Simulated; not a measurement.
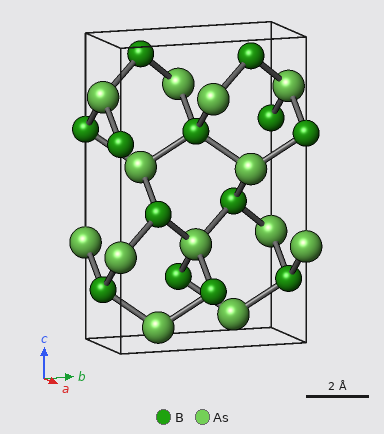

Structure drawing (ball-and-stick), viewed slightly off an axis. The edges of the conventional unit cell are marked. Cell: a = 3.26 Å, b = 6.45 Å, c = 10.08 Å, α = 90.00°, β = 90.00°, γ = 90.00°.

Its origin is a structure type filled with these elements by a generator (whether the compound takes this form wasn't checked). Earlier steps of the study may have refined or changed the cell and positions. An electronic-structure calculation with the program was run on it.

**Explain the picture.**

It has the composition BAs. Space group: Fdd2 (No. 43). Lattice: face-centred orthorhombic. Content of the cell: 8 B, 8 As (Z = 8). Around each B lie four As at about 2.1 to 2.2 Å. Each As atom has four B at about 2.1 to 2.2 Å around it. The bonds build a three-dimensional framework.

Electronic-structure method: DFT PBE, scalar-relativistic, plane waves, PAW. Parameters: E_cut = 420 eV, k-points about 0.19 Å⁻¹ apart, Gaussian smearing of 0.01 eV, no spin polarisation.

**What does the calculation say: metal or gapped?**

A semiconductor at this level, with a gap of 0.17 eV, indirect.

**What net charge does each kind of atom have (Bader)?**

B +0.07 e; As -0.07 e.

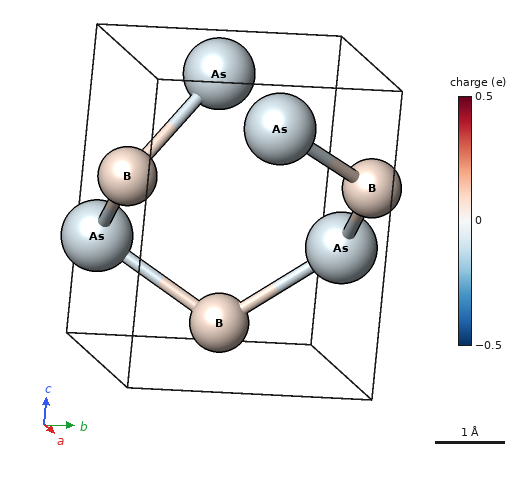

The atoms coloured by those charges. The run's cell of 4 atoms is drawn in a reduced setting, so axes and origin can differ from the first picture.

**Do the forces and the stress vanish for this geometry?**

Yes. The largest force is 0.01 eV/Å. The pressure is 0.0 GPa, close to zero.

Cost: the PBE single point behind this (4 atoms in its input) took 2.3 min on one thread of Intel Xeon Platinum 8488C (Sapphire Rapids), with a peak memory of 0.78 GiB. Launch command: `dft run input.yaml --threads 1 --pin off --max-ram 2560MiB --backend cpu --events-out ev --progress --plain --runs-dir out`. The host was shared, so the time is rough. The program was a development build.
